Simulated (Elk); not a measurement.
## Optical-spectrum calculation of Cu (part 2 of 2)

Cu (Fm-3m, 1 atom in the cell); DFT, LDA (Perdew-Wang), all-electron APW+lo, speed of light scaled, Dirac cores, scalar-relativistic bands, no spin polarisation (Elk 11.2.3 (patched build)); R·Gmax 7.5, 21×21×21 k-mesh. The structure was built on a prototype by a generator; it need not be a known phase. It belongs to a series of runs on one base structure; here: fcc, speed of light scaled by 0.85.

Geometry of the input (Å; fractional positions):
```
0.0000  1.7587  1.7587
1.7587  0.0000  1.7587
1.7587  1.7587  0.0000
Cu 0.0000  0.0000  0.0000
```

**INFO.OUT (set-up, first and last loops)**
```
┌─────────────────────────┐
│ Elk code version 11.2.3 │
└─────────────────────────┘

All units are atomic (Hartree, Bohr, etc.)

┌─────────────────────────────────────────────────┐
│ Ground-state run starting from atomic densities │
└─────────────────────────────────────────────────┘

Lattice vectors :
   0.000000000       3.323521559       3.323521559
   3.323521559       0.000000000       3.323521559
   3.323521559       3.323521559       0.000000000

Reciprocal lattice vectors :
 -0.9452602001      0.9452602001      0.9452602001
  0.9452602001     -0.9452602001      0.9452602001
  0.9452602001      0.9452602001     -0.9452602001

Unit cell volume      :    73.42187930
Brillouin zone volume :    3.378423650

Muffin-tin inner radius fraction :   0.1000000000E-01

Nuclei treated as point charges

Species : 1 (Cu)
 parameters loaded from : Cu.in
 name : copper
 nuclear charge    :   -29.00000000
 electronic charge :    29.00000000
 atomic mass :    115837.2717
 muffin-tin radius :    2.170000000
 number of radial points in muffin-tin :    749
 inner part over the whole radius :   0.9888956915E-02
 number on inner part of muffin-tin    :    533
 approximate nuclear radius :   0.7406004541E-04
 number of mesh points to nuclear radius :    268
 atomic positions (lattice), magnetic fields (Cartesian) :
  1 :   0.00000000  0.00000000  0.00000000    0.00000000  0.00000000  0.00000000

Total number of atoms per unit cell :    1
Total muffin-tin volume :    42.80236940
 ratio of muffin-tin to unit cell volume :   0.5829647758

Spin treatment :
 spin-unpolarised

Number of Bravais lattice symmetries :   48
Number of crystal symmetries         :   48
Crystal has inversion symmetry
Real symmetric eigensolver will be used

k-point grid :     21    21    21
k-point offset :    0.000000000       0.000000000       0.000000000
k-point set is reduced with full crystal symmetry group
Total number of k-points :      286

Muffin-tin radius times maximum |G+k| :    7.500000000
 using average radius
Maximum |G+k| for APW functions       :    3.456221198
Maximum (1/2)|G+k|²                   :    5.972732485
Maximum |G| for potential and density :    14.00000000
Constant for pseudocharge density :    8
 order of it for each species :   15
 order of it for pair densities of each species (exact exchange by exxq0 0: 15) :   11
Radial integration step length :    4

G-vector grid sizes :     21    21    21
Number of G-vectors :     3479

Maximum angular momentum used for
 APW functions            :    8
 outer part of muffin-tin :    6
 inner part of muffin-tin :    3

Total nuclear charge    :   -29.00000000
Total core charge       :    12.00000000
Total valence charge    :    17.00000000
Total excess charge     :    0.000000000
Total electronic charge :    29.00000000

Effective Wigner radius, rₛ :   0.8454987368

Number of empty states         :     10
Total number of valence states :     19
Total number of core states    :     12

Third-order local-orbitals added for an l without core states : T
Total number of local-orbitals :     22

Exchange-correlation functional :      3     0     0
 Perdew-Wang/Ceperley-Alder, Phys. Rev. B 45, 13244 (1992)
 gradient requirement :    0
 local density approximation (LDA)

Smearing type :    3
 Fermi-Dirac
Smearing width :   0.3000000000E-02
Effective electronic temperature (K) :    947.3250744

Mixing type :    3
 Broyden mixing, J. Phys. A: Math. Gen. 17, L317 (1984)

Kohn-Sham potential initialised from atomic data

┌──────────────────────────────┐
│ Self-consistent loop started │
└──────────────────────────────┘

┌─────────────────┐
│ Loop number : 1 │
└─────────────────┘

Energies :
 Fermi                       :     0.24743513454944
 sum of occupied eigenvalues :     -949.38620996937
 electron kinetic            :      1689.6106660990
 core electron kinetic       :      1512.1954610495
 Coulomb                     :     -3283.2312720464
 Coulomb potential           :     -2564.7671463781
 nuclear-nuclear             :     -290.04392876783
 electron-nuclear            :     -3432.1377838596
 Hartree                     :      438.95044058101
 Madelung                    :     -2000.8476988574
 xc potential                :     -74.229729690215
 exchange                    :     -62.030993310133
 correlation                 :     -2.5505987672643
 electron entropic           :    -0.34861838053990E-03
 total energy                :     -1658.2025466432

Charges :
 core                        :    12.00000000
 valence                     :    17.00000000
 interstitial                :    1.403161249
 muffin-tins (core leakage)
  species : 1 (Cu)
   atom 1                    :    27.59683875     (  0.6215057652E-03)
 total in muffin-tins        :    27.59683875
 total calculated charge     :    28.99923583
 total charge                :    29.00000000
 error                       :   0.7641724226E-03

┌─────────────────┐
│ Loop number : 2 │
└─────────────────┘

Energies :
 Fermi                       :     0.24570150731038
 sum of occupied eigenvalues :     -949.48464286329
 electron kinetic            :      1690.7327640597
 core electron kinetic       :      1512.7349858568
 Coulomb                     :     -3283.5893498155
 Coulomb potential           :     -2564.6021933148
 nuclear-nuclear             :     -290.04392876783
 electron-nuclear            :     -3433.0190308195
 Hartree                     :      439.47360977184
 Madelung                    :     -2001.2882531581
 xc potential                :     -75.615213608190
 exchange                    :     -62.061153152633
 correlation                 :     -2.5514008277754
 electron entropic           :    -0.34248804633833E-03
 total energy                :     -1657.4694822243

Charges :
 core                        :    12.00000000
 valence                     :    17.00000000
 interstitial                :    1.392649932
 muffin-tins (core leakage)
  species : 1 (Cu)
   atom 1                    :    27.60735007     (  0.6186726314E-03)
 total in muffin-tins        :    27.60735007
 total calculated charge     :    28.99923868
 total charge                :    29.00000000
 error                       :   0.7613245434E-03

RMS change in Kohn-Sham potential (target) :   0.4151658674     (  0.1000000000E-05)
Absolute change in total energy (target)   :   0.7330644190     (  0.1000000000E-04)

[... loops left out ...]

┌──────────────────┐
│ Loop number : 15 │
└──────────────────┘

Energies :
 Fermi                       :     0.29844837256797
 sum of occupied eigenvalues :     -948.96272130702
 electron kinetic            :      1697.8237290315
 core electron kinetic       :      1512.3434107010
 Coulomb                     :     -3290.7690477412
 Coulomb potential           :     -2560.3345947248
 nuclear-nuclear             :     -290.04392876783
 electron-nuclear            :     -3451.6729566128
 Hartree                     :      450.94783763946
 Madelung                    :     -2010.6017503788
 xc potential                :     -86.451855613746
 exchange                    :     -62.721760392490
 correlation                 :     -2.5694560360343
 electron entropic           :    -0.26166666554032E-03
 total energy                :     -1658.2367968049

Charges :
 core                        :    12.00000000
 valence                     :    17.00000000
 interstitial                :    1.152771627
 muffin-tins (core leakage)
  species : 1 (Cu)
   atom 1                    :    27.84722837     (  0.5545571051E-03)
 total in muffin-tins        :    27.84722837
 total calculated charge     :    28.99930090
 total charge                :    29.00000000
 error                       :   0.6991015872E-03

RMS change in Kohn-Sham potential (target) :   0.2880156570E-07 (  0.1000000000E-05)
Absolute change in total energy (target)   :   0.1486039764E-05 (  0.1000000000E-04)

Convergence targets achieved

┌──────────────────┐
│ Loop number : 16 │
└──────────────────┘

Energies :
 Fermi                       :     0.29844835443686
 sum of occupied eigenvalues :     -948.96272153264
 electron kinetic            :      1697.8237286314
 core electron kinetic       :      1512.3434103734
 Coulomb                     :     -3290.7690481000
 Coulomb potential           :     -2560.3345947403
 nuclear-nuclear             :     -290.04392876783
 electron-nuclear            :     -3451.6729573172
 Hartree                     :      450.94783798502
 Madelung                    :     -2010.6017507299
 xc potential                :     -86.451855423699
 exchange                    :     -62.721760415468
 correlation                 :     -2.5694560362855
 electron entropic           :    -0.26166666209543E-03
 total energy                :     -1658.2367975871

Charges :
 core                        :    12.00000000
 valence                     :    17.00000000
 interstitial                :    1.152771675
 muffin-tins (core leakage)
  species : 1 (Cu)
   atom 1                    :    27.84722833     (  0.5545570800E-03)
 total in muffin-tins        :    27.84722833
 total calculated charge     :    28.99930090
 total charge                :    29.00000000
 error                       :   0.6991015548E-03

┌──────────────────────────────┐
│ Self-consistent loop stopped │
└──────────────────────────────┘

Warning : core states of species 1 leak from the muffin-tin :   0.5545570800E-03

Wrote STATE.OUT
```

**File LINENGY.OUT**
```
Species : 1 (Cu), atom : 1
 APW functions :
  l = 0, energy derivative = 0 :   0.1500000000
  l = 1, energy derivative = 0 :   0.1500000000
  l = 2, energy derivative = 0 :   0.1500000000
  l = 3, energy derivative = 0 :   0.1500000000
  l = 4, energy derivative = 0 :   0.1500000000
  l = 5, energy derivative = 0 :   0.1500000000
  l = 6, energy derivative = 0 :   0.1500000000
  l = 7, energy derivative = 0 :   0.1500000000
  l = 8, energy derivative = 0 :   0.1500000000
 local-orbital functions :
  l.o. = 1, l = 0, energy derivative = 0 :   0.1500000000
  l.o. = 1, l = 0, energy derivative = 1 :   0.1500000000
  l.o. = 2, l = 1, energy derivative = 0 :   0.1500000000
  l.o. = 2, l = 1, energy derivative = 1 :   0.1500000000
  l.o. = 3, l = 2, energy derivative = 0 :   0.1500000000
  l.o. = 3, l = 2, energy derivative = 1 :   0.1500000000
  l.o. = 4, l = 1, energy derivative = 0 :   0.1500000000
  l.o. = 4, l = 1, energy derivative = 0 :   -2.282331016
  l.o. = 5, l = 2, energy derivative = 0 :   0.1500000000
  l.o. = 5, l = 2, energy derivative = 0 :   0.2141181987
  l.o. = 6, l = 2, energy derivative = 0 :   0.1500000000
  l.o. = 6, l = 2, energy derivative = 1 :   0.1500000000
  l.o. = 6, l = 2, energy derivative = 2 :   0.1500000000
```

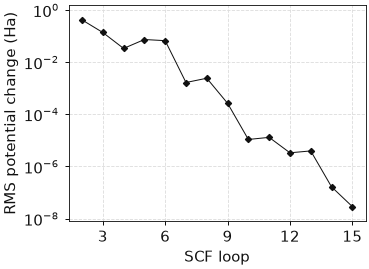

**Figure 1.** Convergence of the self-consistent field: RMS potential change against the SCF loop. The residual comes down, with one marked jump up, by a factor of about 2, at step 5.

**Summary**

- outcome: converged
- space group (tolerance 0.01 Å): Fm-3m (225)
- total energy: −1658.236798 hartree
- Fermi energy: 0.298448 hartree
- hardware: 1 thread of Intel Xeon (Sapphire Rapids), 16 GiB of memory available, shared host
- wall time: 29 s
- peak memory: 0.09 GiB

**Remarks**

Warnings of the run: core states of species 1 leak from the muffin-tin.
